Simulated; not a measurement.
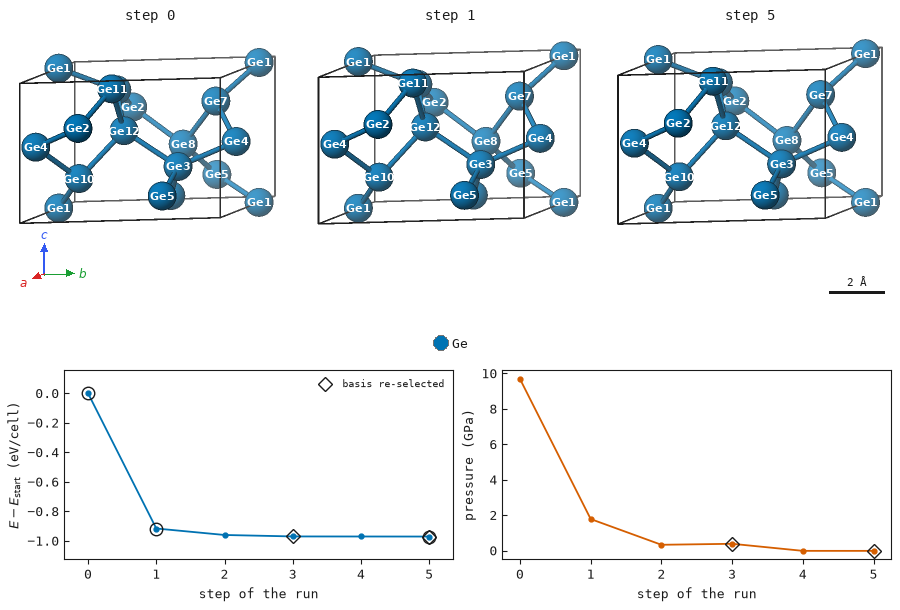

Frames of a relaxation of crystalline Ge (a generated structure, set up in P6_522) (coarse preliminary run), marked on the history of the run. A ball-and-stick model of the cell of the calculation, seen slightly off an axis.

Method: DFT PBE, scalar-relativistic, plane waves, PAW.

Input file:
```yaml
crystal:
  lattice:
    - [7.63563836, 0.0, 0.0]
    - [-3.81781918, 6.6126568, 0.0]
    - [0.0, 0.0, 5.18864255]
  atoms:
    - { symbol: Ge, position: [0.28984117, 0.0, 0.0] }
    - { symbol: Ge, position: [0.0, 0.28984117, 0.66666667] }
    - { symbol: Ge, position: [0.71015883, 0.71015883, 0.33333333] }
    - { symbol: Ge, position: [0.71015883, 0.0, 0.5] }
    - { symbol: Ge, position: [0.0, 0.71015883, 0.16666667] }
    - { symbol: Ge, position: [0.28984117, 0.28984117, 0.83333333] }
    - { symbol: Ge, position: [0.40822896, 0.81645793, 0.75] }
    - { symbol: Ge, position: [0.18354207, 0.59177104, 0.41666667] }
    - { symbol: Ge, position: [0.40822896, 0.59177104, 0.08333333] }
    - { symbol: Ge, position: [0.59177104, 0.18354207, 0.25] }
    - { symbol: Ge, position: [0.81645793, 0.40822896, 0.91666667] }
    - { symbol: Ge, position: [0.59177104, 0.40822896, 0.58333333] }
basis:
  ecutwfc: 420
kpoints:
  mp_grid: { grid: [3, 3, 4] }
hamiltonian:
  xc: pbe
scf:
  occupations: { method: gaussian, width: 0.1 }
  lower_state_search: "off"
output:
  forces: true
  stress: true
  eigenvalues: true
relax:
  adjacent_minimum: "off"
  f_tol: 0.04
  max_steps: 70
  cell: { stress_tol: 0.4 }
```

Command:
```bash
dft run input.yaml --threads 1 --pin off --max-ram 2560MiB --backend cpu --events-out ev --progress --plain --runs-dir out
```

Describe the path.

The largest moves relative to the cell, 0.006 Å, are those of Ge7, Ge8, Ge9, Ge10, Ge11 and Ge12. Ge12 goes along [1 −1 0]. The volume changes by +14.0 %, with a = b 7.636 → 7.904 Å (+3.5 %), c 5.189 → 5.519 Å (+6.4 %). Near-neighbour distances that change, for instance: Ge10–Ge11 2.436 → 2.550 Å, Ge1–Ge10 2.394 → 2.499 Å, Ge1–Ge5 2.376 → 2.472 Å. The space group stays P6_522 (No. 179). After 3 accepted moves (5 points after the start) the energy has fallen by 0.971 eV per cell of the calculation. The largest force component goes from 0.39 to 0.03 eV/Å. Pressure: 9.69 GPa at the start and −0.02 GPa at the end. The SCF was repeated twice at an unchanged geometry on a basis and grid sized afresh for the cell, which shifted the energy by 9.9 meV per cell of the calculation at most. Cost: 3.4 min on 1 thread of Arm Neoverse V1, with other jobs on the host, peak memory 0.6 GiB. Energy changes below include the shifts from bases selected anew. From step 0 to 1: volume +10.4 %, energy −0.916 eV per cell of the calculation. From step 1 to 5: volume +3.3 %, energy −54.5 meV per cell of the calculation.

```json
{"step": "0", "E − E(0), meV/atom": "0.00", "largest force component, eV/Å": "0.3856", "pressure, GPa": "9.69", "volume, Å³/atom": "21.832", "note": ""}
{"step": "1", "E − E(0), meV/atom": "-76.33", "largest force component, eV/Å": "0.0201", "pressure, GPa": "1.78", "volume, Å³/atom": "24.099", "note": ""}
{"step": "2", "E − E(0), meV/atom": "-79.99", "largest force component, eV/Å": "0.0087", "pressure, GPa": "0.33", "volume, Å³/atom": "24.676", "note": ""}
{"step": "3", "E − E(0), meV/atom": "-80.81", "largest force component, eV/Å": "0.0088", "pressure, GPa": "0.38", "volume, Å³/atom": "24.676", "note": "same geometry, new basis"}
{"step": "4", "E − E(0), meV/atom": "-80.85", "largest force component, eV/Å": "0.0298", "pressure, GPa": "-0.01", "volume, Å³/atom": "24.883", "note": ""}
{"step": "5", "E − E(0), meV/atom": "-80.88", "largest force component, eV/Å": "0.0298", "pressure, GPa": "-0.02", "volume, Å³/atom": "24.883", "note": "same geometry, new basis"}
```
